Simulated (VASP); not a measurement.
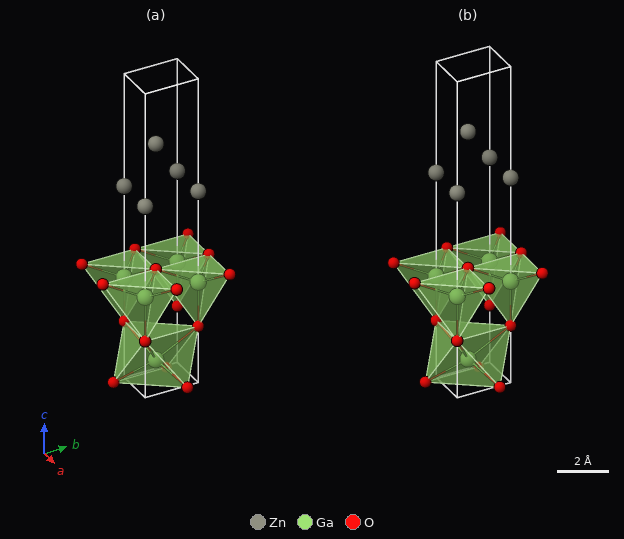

The structure of a crystal of Zn₂Ga₂O₃ (a generated structure, set up in P3m1) before (left) and after (right) a relaxation, at one scale.

The picture is a polyhedral view of the cell of the calculation, seen slightly off an axis.

The run lets cell and atoms move.

All numbers below come from VASP 6.6.1, Kohn-Sham DFT of a periodic cell, PBE, VASP PAW PBE potentials, recommended.

The input:
```
PREC = Accurate
ENCUT = 520
EDIFF = 1E-6
ISMEAR = 0
SIGMA = 0.1
LREAL = False
LASPH = True
NELM = 120
ALGO = Normal
ISIF = 3
LWAVE = False
LCHARG = False
GGA = PE
IBRION = 2
NSW = 90
EDIFFG = -0.01
KPAR = 4
```

Launched with:
```bash
cat potpaw_PBE.64/Zn/POTCAR potpaw_PBE.64/Ga_d/POTCAR potpaw_PBE.64/O/POTCAR > POTCAR
mpirun -np 4 vasp_std > vasp.out
```

**Describe what moved and what it gained.**

The run was cut off at its time limit before the relaxation converged, so the last structure is only a point on the way. The energy falls by 4.8 meV per atom in 39 geometry steps. The largest force component goes from 0.31 to 0.12 eV/Å. The pressure goes from 1.29 to −0.51 GPa. The largest move relative to the cell is that of a Zn atom, 0.24 Å along +c. Largest moves by element: Zn 0.24 Å, O 0.14 Å, Ga 0.13 Å. The drawn cell changes as follows: a = b 3.044 → 3.059 Å (+0.5 %), c 12.590 → 13.095 Å (+4.0 %); the volume changes by +5.0 %. Among the contacts that change: Ga–O 1.881 → 1.894 Å, Ga–O 1.826 → 1.839 Å, Ga–O 1.933 → 1.946 Å. The space group stays P3m1 (No. 156).

Limits of the set-up: without a dispersion correction the spacing of layers or molecules that only dispersion holds together is unreliable.

Run time: the PBE cell relaxation behind this (7 atoms in its input) was stopped at its time limit after 63 min of wall time on 4 MPI ranks of AMD EPYC 7R43 (Zen 3). The host was shared with other jobs.
